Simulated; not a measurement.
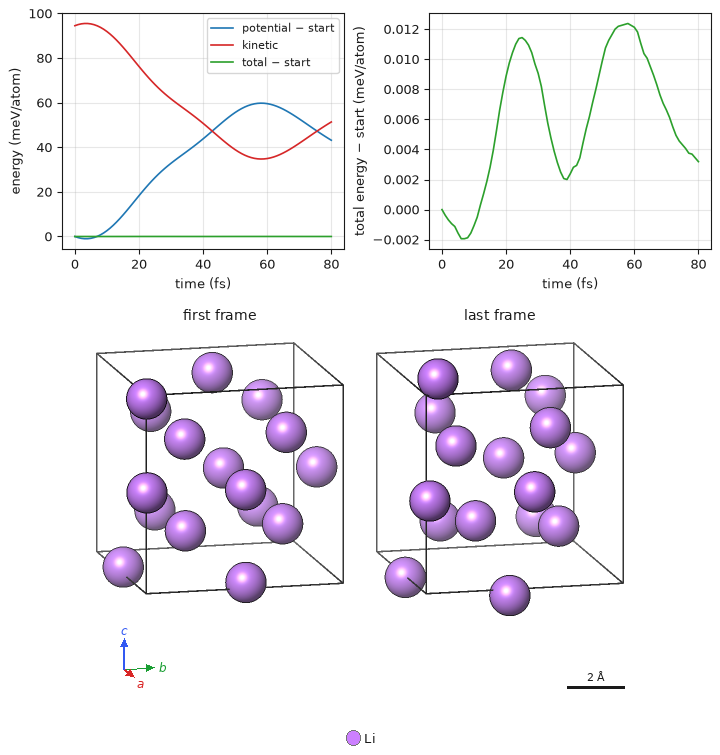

Molecular dynamics of a 16-atom cell of Li, 80 fs long. It starts from the last geometry of an earlier run, with fresh velocities. A spheres-only model of the simulation cell, seen slightly off an axis.

The calculation used DFT r2SCAN, scalar-relativistic, plane waves, PAW. Set-up: plane-wave cutoff 500 eV; k-point mesh 2 × 2 × 2; Fermi-Dirac smearing 0.11 eV; low-accuracy preset; volume 1.1 times that of the reference cell; constant energy (NVE); velocities drawn for 780 K; time step 1 fs.

### Is this trajectory numerically sound?

The total energy stays between −0.0019 and 0.012 meV per atom of its start. A straight-line fit has a slope that amounts to +0.007 meV per atom over 80 fs (under 0.1 % of the mean kinetic energy), and the ripple about it is under 0.1 % of the kinetic energy's fluctuation. With a drift under 2 % and a ripple under 7 %, the integration is accurate. Over the second half the temperature averages 342 K (spread ±44 K). The potential energy in the second half lies on average 53.0 meV per atom above the first frame.

Limits of the set-up: the k-point mesh may be coarse for a cell with partly filled bands; the program's low-accuracy preset was used.

Cost: 7.1 min on 1 thread of Intel(R) Xeon(R) 6975P-C (Granite Rapids) (shared host), peak memory 0.72 GiB.
